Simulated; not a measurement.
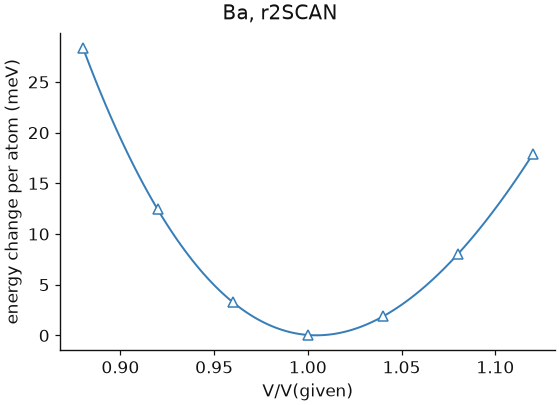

Plotted: energy change per atom against V/V(given) for Ba, space group Pm-3m (No. 221).

Starting cell:
```yaml
crystal:
  lattice:
    - [3.90866, 0.00000, 0.00000]
    - [0.00000, 3.90866, 0.00000]
    - [0.00000, 0.00000, 3.90866]
  atoms:
    - { symbol: Ba, position: [0.00000, 0.00000, 0.00000] }
```

Calculation: plane-wave DFT, scalar-relativistic PAW made under PBE with cores redone for the functional, no dispersion; the given relaxed cell is scaled uniformly, energy at zero smearing counts from the unscaled cell, pressure at the given Fermi-Dirac smearing is positive in compression. Level: r2SCAN, no spin polarisation.

- wave cutoff: 500 eV
- smearing width: 0.1 eV
- k mesh: 9×9×9

V(given) is 59.72 Å³/atom.

From this curve and the settings, what does the calculation give for the pressure at the same points?

The pressure falls from 1.28 GPa at V/V(given) 0.88 to −0.70 GPa at 1.12, and changes sign near 1.01.

| V/V(given) | pressure (GPa) |
| --- | --- |
| 0.88 | 1.28 |
| 0.92 | 0.80 |
| 0.96 | 0.39 |
| 1.00 | 0.04 |
| 1.04 | −0.25 |
| 1.08 | −0.50 |
| 1.12 | −0.70 |

Timing: 7 timed runs behind this (r2SCAN equation of state) needed 5.4 to 8.2 s of wall time each (median 6.3 s), on one thread of Intel Xeon Platinum 8259CL (Skylake/Cascade Lake). The hosts were shared with other jobs. The program was a development build.
